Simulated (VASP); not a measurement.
Geometry relaxation, with input and output: Zr

- system: Zr (3 atoms in the cell)
- method: Kohn-Sham DFT of a periodic cell, PBE, VASP PAW PBE potentials, recommended, no spin polarisation (VASP 6.6.1)

The structure was built on a prototype by a generator; it need not be a known phase.

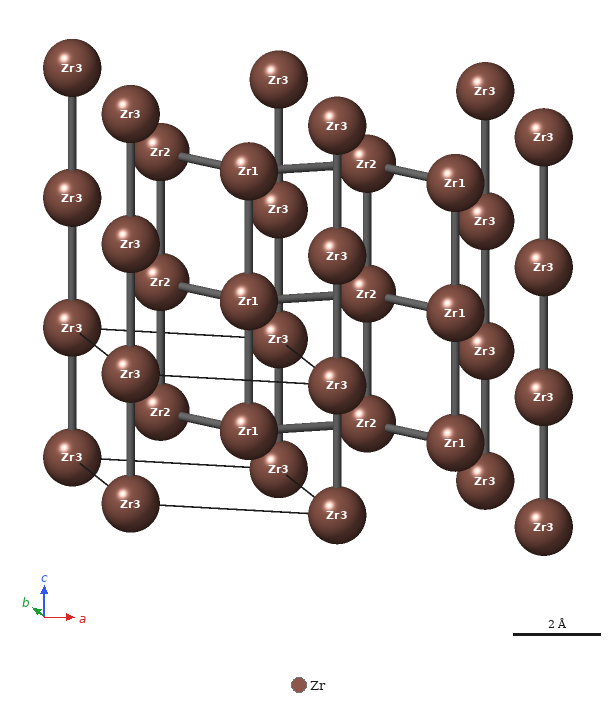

The starting structure (ball-and-stick view of the cell of the calculation, repeated 2 × 1 × 3, seen slightly off an axis; atoms are numbered from 1 in the order of the input).

**Summary**

```tsv
quantity	value
outcome	converged
space group (tolerance 0.01 Å)	P6/mmm (191)
electrons treated	36
free energy	−25.4788 eV
Fermi energy	9.660 eV
gap on the k-point mesh	none (metallic)
pressure	6.57 GPa
final volume	65.18 Å³
largest force (length of the vector)	under 0.001 eV/Å
hardware	1 thread of Intel Xeon (Sapphire Rapids), 64 GiB of memory available, shared host
wall time	3 min
peak memory	0.27 GiB
```

**Notes**

The cell is under a pressure of 6.6 GPa at this level, so it is not at its volume of zero pressure.

**INCAR**
```
  PREC = Accurate
  ENCUT = 600
  EDIFF = 1E-7
  ISMEAR = 1
  SIGMA = 0.1
  LREAL = F
  LASPH = T
  NELM = 80
  ALGO = Fast
  ISIF = 4
  LWAVE = F
  LCHARG = F
  GGA = PE
  IBRION = 2
  NSW = 40
  EDIFFG = -0.01
```

**KPOINTS**
```
regular mesh
0
Gamma
  9 9 12
```

**POSCAR**
```
Zr                                      
1.0
    4.9356232274      0.0000000000      0.0000000000
   -2.4678116137      4.2743750963      0.0000000000
    0.0000000000      0.0000000000      3.0896662489
  Zr            
     3
Direct
     0.6666666699999979    0.3333333300000021    0.5000000000000000
     0.3333333300000021    0.6666666699999979    0.5000000000000000
     0.0000000000000000    0.0000000000000000    0.0000000000000000
```

Launched with:
```bash
cat potpaw_PBE.64/Zr_sv/POTCAR > POTCAR
mpirun -np 1 vasp_std > vasp.out
```

**OSZICAR**
```
N       E                     dE             d eps       ncg     rms          rms(c)
DAV:   1     0.405194543940E+03    0.40519E+03   -0.21534E+04  3696   0.183E+03
DAV:   2     0.317536602665E+01   -0.40202E+03   -0.39681E+03  4330   0.491E+02
DAV:   3    -0.250168050567E+02   -0.28192E+02   -0.27619E+02  6824   0.959E+01
DAV:   4    -0.264559423367E+02   -0.14391E+01   -0.14273E+01  5142   0.211E+01
DAV:   5    -0.264913656708E+02   -0.35423E-01   -0.35309E-01  5480   0.310E+00    0.204E+01
RMM:   6    -0.256165383693E+02    0.87483E+00   -0.12944E+00  3851   0.847E+00    0.867E+00
RMM:   7    -0.254458935805E+02    0.17064E+00   -0.13076E+00  3993   0.716E+00    0.138E+00
RMM:   8    -0.254742843756E+02   -0.28391E-01   -0.24823E-01  4835   0.267E+00    0.887E-01
RMM:   9    -0.254775179117E+02   -0.32335E-02   -0.34659E-02  4759   0.142E+00    0.356E-01
RMM:  10    -0.254786794195E+02   -0.11615E-02   -0.15083E-02  5314   0.764E-01    0.109E-01
RMM:  11    -0.254786187688E+02    0.60651E-04   -0.30465E-03  5203   0.350E-01    0.721E-02
RMM:  12    -0.254787497025E+02   -0.13093E-03   -0.14420E-03  5666   0.188E-01    0.458E-02
RMM:  13    -0.254787878119E+02   -0.38109E-04   -0.38469E-04  5981   0.959E-02    0.256E-02
RMM:  14    -0.254788080352E+02   -0.20223E-04   -0.18232E-04  5888   0.637E-02    0.767E-03
RMM:  15    -0.254788164243E+02   -0.83891E-05   -0.86615E-05  5894   0.418E-02    0.413E-03
RMM:  16    -0.254788222031E+02   -0.57788E-05   -0.45879E-05  5635   0.301E-02    0.205E-03
RMM:  17    -0.254788249631E+02   -0.27601E-05   -0.26059E-05  5346   0.223E-02    0.282E-03
RMM:  18    -0.254788267307E+02   -0.17675E-05   -0.13710E-05  5090   0.165E-02    0.132E-03
RMM:  19    -0.254788279004E+02   -0.11697E-05   -0.85746E-06  4629   0.126E-02    0.143E-03
RMM:  20    -0.254788284532E+02   -0.55276E-06   -0.48279E-06  4198   0.964E-03    0.708E-04
RMM:  21    -0.254788288392E+02   -0.38607E-06   -0.31535E-06  3741   0.752E-03    0.626E-04
RMM:  22    -0.254788290748E+02   -0.23561E-06   -0.18411E-06  3285   0.592E-03    0.502E-04
RMM:  23    -0.254788292103E+02   -0.13543E-06   -0.12342E-06  3026   0.487E-03    0.544E-04
RMM:  24    -0.254788292860E+02   -0.75711E-07   -0.79284E-07  2783   0.401E-03
   1 F= -.25478829E+02 E0= -.25479336E+02  d E =-.254788E+02
```

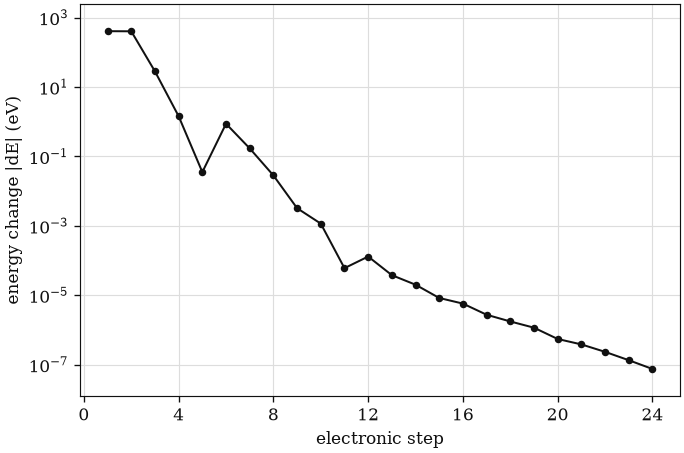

Convergence of the self-consistent field: energy change |dE| against the electronic step. It takes 24 electronic steps. The density is held fixed in the first few steps, and dE rises again when its update begins.

**Parts of OUTCAR**
```
PREC = Accurate
   ENCUT = 600
   EDIFF = 1E-7
   ISMEAR = 1
   LREAL = F
   LASPH = T
   NELM = 80
   ISIF = 4
   GGA = PE
   IBRION = 2
   NSW = 40
   EDIFFG = -0.01

 ion  position               nearest neighbor table
   1  0.667  0.333  0.500-   2 2.85   2 2.85   2 2.85   3 3.24   3 3.24   3 3.24   3 3.24   3 3.24
                             3 3.24
   2  0.333  0.667  0.500-   1 2.85   1 2.85   1 2.85   3 3.24   3 3.24   3 3.24   3 3.24   3 3.24
                             3 3.24
   3  0.000  0.000  0.000-   1 3.24   2 3.24   1 3.24   2 3.24   2 3.24   2 3.24   1 3.24   1 3.24
                             1 3.24   1 3.24   2 3.24   2 3.24

  LATTYP: Found a hexagonal cell.
 ALAT       =     4.9356232274
 C/A-ratio  =     0.6259931333

  Lattice vectors:

 A1 = (   4.9356232274,   0.0000000000,   0.0000000000)
 A2 = (  -2.4678116137,   4.2743750963,   0.0000000000)
 A3 = (   0.0000000000,   0.0000000000,   3.0896662489)

Analysis of symmetry for initial positions (statically):
=====================================================================
 Subroutine PRICEL returns:
 Original cell was already a primitive cell.

 Routine SETGRP: Setting up the symmetry group for a
 hexagonal supercell.

 Subroutine GETGRP returns: Found 24 space group operations
 (whereof 24 operations were pure point group operations)
 out of a pool of 24 trial point group operations.

The static configuration has the point symmetry D_6h.

Analysis of symmetry for dynamics (positions and initial velocities):
=====================================================================
 Subroutine PRICEL returns:
 Original cell was already a primitive cell.

 Routine SETGRP: Setting up the symmetry group for a
 hexagonal supercell.

 Subroutine GETGRP returns: Found 24 space group operations
 (whereof 24 operations were pure point group operations)
 out of a pool of 24 trial point group operations.

The dynamic configuration has the point symmetry D_6h.

 Subroutine INISYM returns: Found 24 space group operations
 (whereof 24 operations are pure point group operations),
 and found     1 'primitive' translations

----------------------------------------------------------------------------------------

                                     Primitive cell

  volume of cell :      65.1818

  direct lattice vectors                    reciprocal lattice vectors
     4.935623227  0.000000000  0.000000000     0.202608658  0.116976163  0.000000000
    -2.467811614  4.274375096  0.000000000     0.000000000  0.233952327  0.000000000
     0.000000000  0.000000000  3.089666249     0.000000000  0.000000000  0.323659554

  length of vectors
     4.935623227  4.935623226  3.089666249     0.233952327  0.233952327  0.323659554

  position of ions in fractional coordinates (direct lattice)
     0.666666670  0.333333330  0.500000000
     0.333333330  0.666666670  0.500000000
     0.000000000  0.000000000  0.000000000

  ion indices of the primitive-cell ions
   primitive index   ion index
                 1           1
                 2           2
                 3           3

----------------------------------------------------------------------------------------

 KPOINTS: regular mesh

Automatic generation of k-mesh.
 Grid dimensions read from file:
 generate k-points for:    9    9   12

 Generating k-lattice:

  Cartesian coordinates                     Fractional coordinates (reciprocal lattice)
     0.022512073  0.012997351  0.000000000     0.111111111 -0.000000000  0.000000000
     0.000000000  0.025994703  0.000000000     0.000000000  0.111111111  0.000000000
     0.000000000  0.000000000  0.026971629     0.000000000  0.000000000  0.083333333

  Length of vectors
     0.025994703  0.025994703  0.026971629

  Shift w.r.t. Gamma in fractional coordinates (k-lattice)
     0.000000000  0.000000000  0.000000000

 Subroutine IBZKPT returns following result:
 ===========================================

 Found     84 irreducible k-points:

 Following reciprocal coordinates:
            Coordinates               Weight
  0.000000  0.000000  0.000000      1.000000
  0.111111 -0.000000  0.000000      6.000000
  0.222222 -0.000000  0.000000      6.000000
  0.333333  0.000000  0.000000      6.000000
  0.444444 -0.000000  0.000000      6.000000
  0.111111  0.111111  0.000000      6.000000
  0.222222  0.111111  0.000000     12.000000
  0.333333  0.111111  0.000000     12.000000
  0.444444  0.111111  0.000000      6.000000
  0.222222  0.222222  0.000000      6.000000
  0.333333  0.222222  0.000000     12.000000
  0.333333  0.333333  0.000000      2.000000
  0.000000  0.000000  0.083333      2.000000
  0.111111 -0.000000  0.083333     12.000000
  0.222222 -0.000000  0.083333     12.000000
  0.333333  0.000000  0.083333     12.000000
  0.444444 -0.000000  0.083333     12.000000
  0.111111  0.111111  0.083333     12.000000
  0.222222  0.111111  0.083333     24.000000
  0.333333  0.111111  0.083333     24.000000
  0.444444  0.111111  0.083333     12.000000
  0.222222  0.222222  0.083333     12.000000
  0.333333  0.222222  0.083333     24.000000
  0.333333  0.333333  0.083333      4.000000
 [... further k-points ...]
   k-points           NKPTS =     84   k-points in BZ     NKDIM =     84   number of bands    NBANDS=     22
   number of dos      NEDOS =    301   number of ions     NIONS =      3
   total plane-waves  NPLWV =  44800
   dimension x,y,z NGX =    40 NGY =   40 NGZ =   28
   dimension x,y,z NGXF=    80 NGYF=   80 NGZF=   56
   ions per type =               3
   NGX,Y,Z   is equivalent  to a cutoff of  13.47, 13.47, 15.07 a.u.
   NGXF,Y,Z  is equivalent  to a cutoff of  26.95, 26.95, 30.13 a.u.
 SYSTEM =  unknown system
   PREC   = accura    normal or accurate (medium, high low for compatibility)
   ISTART =      0    job   : 0-new  1-cont  2-samecut
   ICHARG =      2    charge: 1-file 2-atom 10-const
   ISPIN  =      1    spin polarized calculation?
   LNONCOLLINEAR =      F non collinear calculations
   LSORBIT =      F    spin-orbit coupling
   LASPH  =      T    aspherical Exc in radial PAW
   ENCUT  =  600.0 eV  44.10 Ry    6.64 a.u.   9.86  9.86  6.17*2*pi/ulx,y,z
   NELM   =     80;   NELMIN=  2; NELMDL= -5     # of ELM steps
   EDIFF  = 0.1E-06   stopping-criterion for ELM
   LREAL  =      F    real-space projection
   EDIFFG = -.1E-01   stopping-criterion for IOM
   NSW    =     40    number of steps for IOM
   IBRION =      2    ionic relax: 0-MD 1-quasi-New 2-CG
   NFREE  =      1    steps in history (QN), initial steepest desc. (CG)
   ISIF   =      4    stress and relaxation
   ISYM   =      2    0-nonsym 1-usesym 2-fastsym
   POTIM  = 0.5000    time-step for ionic-motion
   TEBEG  =    0.0;   TEEND  =   0.0 temperature during run
   PSTRESS=    0.0 pullay stress
   NELECT =      36.0000    total number of electrons
   NUPDOWN=      -1.0000    fix difference up-down
   EMIN   =  10.00;   EMAX   =-10.00  energy-range for DOS
   EFERMI =   0.00;   METHOD = LEGACY
   ISMEAR =     1;   SIGMA  =   0.10  broadening in eV -4-tet -1-fermi 0-gaus
   EFERMI_NEDOS =   21; number of points for ismear=-14 and -15
   IALGO  =     68    algorithm
   IMIX   =      4    mixing-type and parameters
     AMIX     =   0.40;   BMIX     =  1.00
     AMIX_MAG =   1.60;   BMIX_MAG =  1.00
  volume/ion in A,a.u.               =      21.73       146.62
  Fermi-wavevector in a.u.,A,eV,Ry     =   1.343178  2.538239 24.546643  1.804127
  Thomas-Fermi vector in A             =   2.471273
   LORBIT       =      0    0 simple, 1 ext, 2 COOP (PROOUT), +10 PAW based schemes
   GGA     = PE    functional components
   LHFCALC =     F    Hartree Fock is set to
   AEXX    =    0.0000 exact exchange contribution
   IVDW    =     0    specifies the selected vdW correction
   LEPSILON=     F    determine dielectric tensor
   LRPA    =     F    only Hartree local field effects (RPA)
 conjugate gradient relaxation of ions
 non-spin polarized calculation
 RMM-DIIS sequential band-by-band and
 Methfessel and Paxton  Order N= 1 SIGMA  =   0.10
  energy-cutoff  :      600.00
  volume of cell :       65.18
 maximum number of plane-waves:      2196
 NGX is ok and might be reduce to    40
   NGX = 19   NGY = 19   NGZ = 13

 number of electron      36.0000000 magnetization

 Free energy of the ion-electron system (eV)
  ---------------------------------------------------
  ext. energy  EPLUGINS =         0.00000000
  ---------------------------------------------------
  free energy    TOTEN  =       -25.47882929 eV

  energy without entropy =      -25.48034915  energy(sigma->0) =      -25.47933591

 E-fermi :   9.6603     XC(G=0): -11.3983     alpha+bet :-17.0789

 val. band max:        9.6569671919   @ k =   0.1111   0.1111   0.0000
 cond. band min:       9.6626502831   @ k =   0.1111  -0.0000   0.0000
 fundamental gap:      0.0056830912
 Fermi energy:         9.6603307026

 k-point     1 :       0.0000    0.0000    0.0000
  band No.  band energies     occupation
      1     -39.0957      2.00000
      2     -38.8223      2.00000
      3     -38.5880      2.00000
      4     -17.3165      2.00000
      5     -17.3165      2.00000
      6     -17.2736      2.00000
      7     -17.2736      2.00000
      8     -16.7556      2.00000
      9     -16.4418      2.00000
     10     -16.3161      2.00000
     11     -16.2764      2.00000
     12     -16.2764      2.00000
     13       4.0382      2.00000
     14       7.0885      2.00000
     15       9.1697      2.00000
     16       9.1697      2.00000
     17       9.2184      2.00000
     18       9.2184      2.00000
     19       9.4923      2.03886
     20      10.5345     -0.00000
     21      11.3549     -0.00000
     22      11.3653     -0.00000

 k-point     2 :       0.1111   -0.0000    0.0000
  band No.  band energies     occupation
      1     -39.0921      2.00000
      2     -38.8190      2.00000
      3     -38.5952      2.00000
      4     -17.4260      2.00000
      5     -17.4007      2.00000
      6     -17.1590      2.00000
      7     -17.1443      2.00000
      8     -16.7474      2.00000
      9     -16.4446      2.00000
     10     -16.3240      2.00000
     11     -16.3220      2.00000
     12     -16.2791      2.00000
     13       4.1925      2.00000
     14       7.1366      2.00000
     15       8.4945      2.00000
     16       8.8732      2.00000
     17       9.0500      2.00000
     18       9.6627      0.96075
     19       9.8979     -0.00397
     20      10.6057     -0.00000
     21      11.2116     -0.00000
     22      11.5148     -0.00000

 k-point     3 :       0.2222   -0.0000    0.0000
  band No.  band energies     occupation
      1     -39.0833      2.00000
      2     -38.8085      2.00000
      3     -38.6158      2.00000
      4     -17.5356      2.00000
      5     -17.4308      2.00000
      6     -17.0362      2.00000
      7     -17.0003      2.00000
      8     -16.7251      2.00000
      9     -16.4517      2.00000
     10     -16.4435      2.00000
     11     -16.3386      2.00000
     12     -16.2865      2.00000
     13       4.6309      2.00000
     14       7.1507      2.00000
     15       7.8563      2.00000
     16       8.5930      2.00000
     17       8.7302      2.00000
     18      10.0450     -0.00000
     19      10.1694     -0.00000
     20      10.6405     -0.00000
     21      10.8554     -0.00000
     22      11.1707     -0.00000

 k-point     4 :       0.3333    0.0000    0.0000
  band No.  band energies     occupation
      1     -39.0737      2.00000
      2     -38.7904      2.00000
      3     -38.6449      2.00000
      4     -17.6157      2.00000
      5     -17.3788      2.00000
      6     -16.9507      2.00000
      7     -16.9399      2.00000
      8     -16.6969      2.00000
      9     -16.5505      2.00000
     10     -16.4590      2.00000
     11     -16.3611      2.00000
     12     -16.2963      2.00000
     13       5.2825      2.00000
     14       6.8198      2.00000
     15       7.4874      2.00000
     16       8.4320      2.00000
     17       8.7645      2.00000
     18       9.7935     -0.06788
     19      10.0855     -0.00000
     20      10.5408     -0.00000
     21      10.9106     -0.00000
     22      11.0321     -0.00000

 k-point     5 :       0.4444   -0.0000    0.0000
  band No.  band energies     occupation
      1     -39.0677      2.00000
      2     -38.7710      2.00000
      3     -38.6713      2.00000
      4     -17.6577      2.00000
      5     -17.2599      2.00000
      6     -17.0586      2.00000
      7     -16.8862      2.00000
      8     -16.6762      2.00000
      9     -16.5643      2.00000
     10     -16.4630      2.00000
     11     -16.3788      2.00000
     12     -16.3036      2.00000
     13       6.0243      2.00000
     14       6.5392      2.00000
     15       6.8815      2.00000
     16       8.7900      2.00000
     17       8.9177      2.00000
     18       9.3300      2.00003
     19       9.6946      0.45612
     20      10.4156     -0.00000
     21      10.7813     -0.00000
     22      11.4393     -0.00000

 [... the levels of 18 k-points are left out ...]

 k-point    24 :       0.3333    0.3333    0.0833
  band No.  band energies     occupation
      1     -39.0599      2.00000
      2     -38.7181      2.00000
      3     -38.7181      2.00000
      4     -17.4446      2.00000
      5     -17.3311      2.00000
      6     -17.3311      2.00000
      7     -16.7043      2.00000
      8     -16.6799      2.00000
      9     -16.6799      2.00000
     10     -16.4695      2.00000
     11     -16.4695      2.00000
     12     -16.2511      2.00000
     13       6.2620      2.00000
     14       6.7746      2.00000
     15       6.7746      2.00000
     16       9.2131      2.00000
     17       9.2131      2.00000
     18       9.4324      2.00585
     19       9.7480     -0.01447
     20      10.2395     -0.00000
     21      10.2398     -0.00000
     22      11.3350     -0.00000

 [... further k-points ...]

------------------------ aborting loop because EDIFF is reached ----------------------------------------

  FORCE on cell =-STRESS in cart. coord.  units (eV):
  Direction    XX          YY          ZZ          XY          YZ          ZX
  --------------------------------------------------------------------------------------
  -------------------------------------------------------------------------------------
  Total        2.6592624      2.6592624      2.7001043      0.0000000      0.0000000      0.0000000
  in kB       65.3650469     65.3650469     66.3689453      0.0000000      0.0000000      0.0000000
  external PRESSURE =      65.6996797 kB  Pullay stress =       0.0000000 kB

 VOLUME and BASIS-vectors are now :
 -----------------------------------------------------------------------------
  energy-cutoff  :      600.00
  volume of cell :       65.18
      direct lattice vectors                 reciprocal lattice vectors
     4.935623227  0.000000000  0.000000000     0.202608658  0.116976163  0.000000000
    -2.467811614  4.274375096  0.000000000     0.000000000  0.233952327  0.000000000
     0.000000000  0.000000000  3.089666249     0.000000000  0.000000000  0.323659554

 POSITION                                       TOTAL-FORCE (eV/Angst)
 -----------------------------------------------------------------------------------
      2.46781      1.42479      1.54483        -0.000000      0.000000      0.000000
     -0.00000      2.84958      1.54483         0.000000     -0.000000     -0.000000
      0.00000      0.00000      0.00000        -0.000000     -0.000000      0.000000
 -----------------------------------------------------------------------------------
    total drift:                                0.000000     -0.000000      0.000000

  FREE ENERGIE OF THE ION-ELECTRON SYSTEM (eV)
  ---------------------------------------------------
  free  energy   TOTEN  =       -25.4788292860 eV

  energy  without entropy=      -25.4803491477  energy(sigma->0) =      -25.47933591

 reached required accuracy - stopping structural energy minimisation
```

**CONTCAR**
```
Zr
   1.00000000000000
     4.9356232273999998    0.0000000000000000    0.0000000000000000
    -2.4678116136999999    4.2743750963000000    0.0000000000000000
     0.0000000000000000    0.0000000000000000    3.0896662489000000
  Zr
     3
Direct
     0.6666666699999979    0.3333333300000021    0.5000000000000000
     0.3333333300000021    0.6666666699999979    0.5000000000000000
     0.0000000000000000    0.0000000000000000    0.0000000000000000

  0.00000000E+00  0.00000000E+00  0.00000000E+00
  0.00000000E+00  0.00000000E+00  0.00000000E+00
  0.00000000E+00  0.00000000E+00  0.00000000E+00
```
